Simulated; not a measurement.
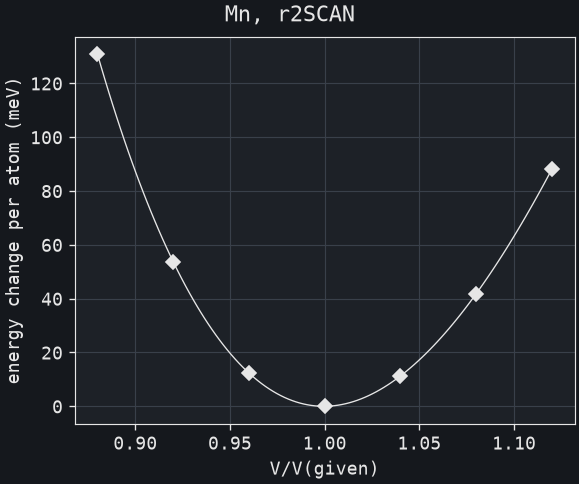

The plot gives the computed energy change per atom against V/V(given) for Mn, space group Fd-3m (No. 227).

Starting cell:
```cif
data_structure
_symmetry_space_group_name_H-M 'P 1'
_symmetry_Int_Tables_number 1
_cell_length_a 3.4613
_cell_length_b 3.4613
_cell_length_c 3.4613
_cell_angle_alpha 60.000
_cell_angle_beta 60.000
_cell_angle_gamma 60.000
_cell_volume 29.32
loop_
_atom_site_label
_atom_site_type_symbol
_atom_site_fract_x
_atom_site_fract_y
_atom_site_fract_z
_atom_site_occupancy
Mn1 Mn 0.12500 0.12500 0.12500 1
Mn2 Mn 0.87500 0.87500 0.87500 1
```

Calculation: plane-wave DFT, scalar-relativistic PAW made under PBE with cores redone for the functional, no dispersion; the given relaxed cell is scaled uniformly, energy at zero smearing counts from the unscaled cell, pressure at the given Fermi-Dirac smearing is positive in compression. Level: r2SCAN, no spin polarisation.

- wave cutoff: 500 eV
- smearing width: 0.1 eV
- k mesh: 13×13×13

V(given) is 14.66 Å³/atom.

This calculation gives: equilibrium volume 14.65 Å³/atom and bulk modulus 161 GPa.

Now the level changes from r2SCAN without spin to r2SCAN with spin, each curve being scaled from that level's own relaxed cell. The second calculation uses k mesh 11×11×11 and smearing width 0.05 eV. Predict the effect.

The equilibrium volume rises from 14.65 to 21.17 Å³/atom (+45 %) and the bulk modulus falls from 161 to 26 GPa (−84 %). The moments swell the lattice: the magnetovolume effect. The second run's state is antiferromagnetic.

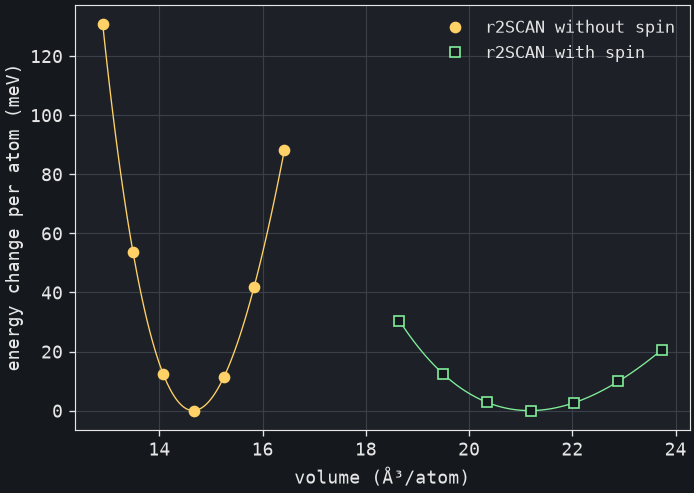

The two results together.

For r2SCAN without spin, limits of the calculation: held non-magnetic: a magnetic state may lie lower.

For r2SCAN with spin, limits of the calculation: search for a lower magnetic state is off.

V0 and the bulk modulus come from third-order Birch–Murnaghan fits.

Time and hardware: 14 timed runs behind this (r2SCAN equation of state; inputs of 2 atoms) needed 8.2 to 77 s of wall time each (median 23 s), on one thread of Intel Xeon Platinum 8259CL (Skylake/Cascade Lake). Launch command: `dft run input.yaml --threads 1 --pin off --max-ram 3584MiB --backend cpu --events-out ev --progress --plain --runs-dir out`. The hosts were shared with other jobs. The program was a development build.
